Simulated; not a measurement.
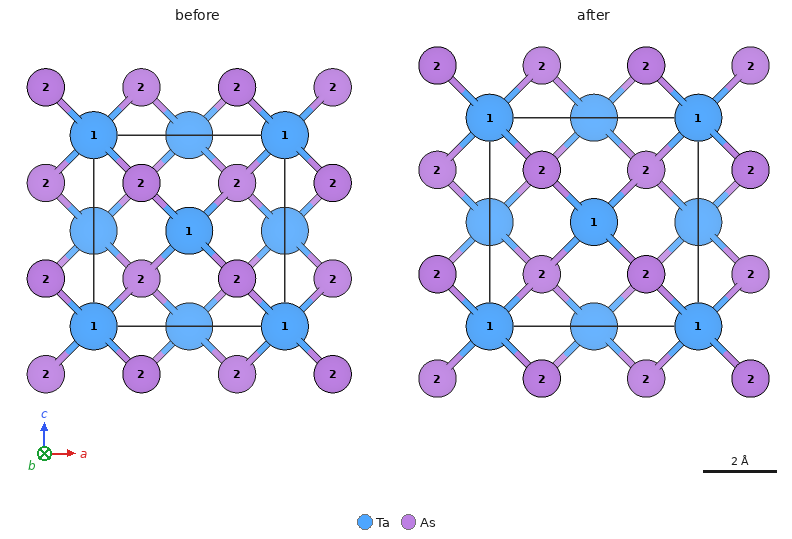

The structure of a crystal of TaAs (built on the zinc blende_216 type) (coarse preliminary run) before (left) and after (right) a relaxation, at one scale.

A ball-and-stick model of the conventional cell (4 times the calculation's cell), seen along the b axis. Lengths and directions refer to the drawn axes.

Case: zinc blende type (F-43m, No. 216).

All numbers below come from DFT r2SCAN, scalar-relativistic, plane waves, PAW. Set-up: plane-wave cutoff 500 eV; k-point mesh 6 × 6 × 6; occupations gaussian; smearing width 0.1 eV; no spin polarisation; cell and atoms relaxed; force threshold 0.04 eV/Å; at most 70 steps.

Question: Describe what moved and what it gained.

Answer: The atoms keep their places relative to the cell (all moves are under 0.005 Å). Cell: a = b = c 5.280 → 5.762 Å (+9.1 %). Volume +29.9 %. Some distances before and after: Ta1–As2 2.287 → 2.495 Å. The space group stays F-43m (No. 216). The energy falls by 681 meV per atom in 3 accepted moves (4 points after the start). All forces vanish by symmetry, so only the cell relaxes. Pressure: 49.20 GPa at the start and 0.10 GPa at the end. At 1 point the geometry stayed and the basis and grid were re-selected for the new cell (energy shift of 1.8 meV per atom at most each time). Cost: 8.1 s on 1 thread of AMD EPYC 9R45 96-Core Processor (Zen 5) (shared host), peak memory 0.48 GiB.
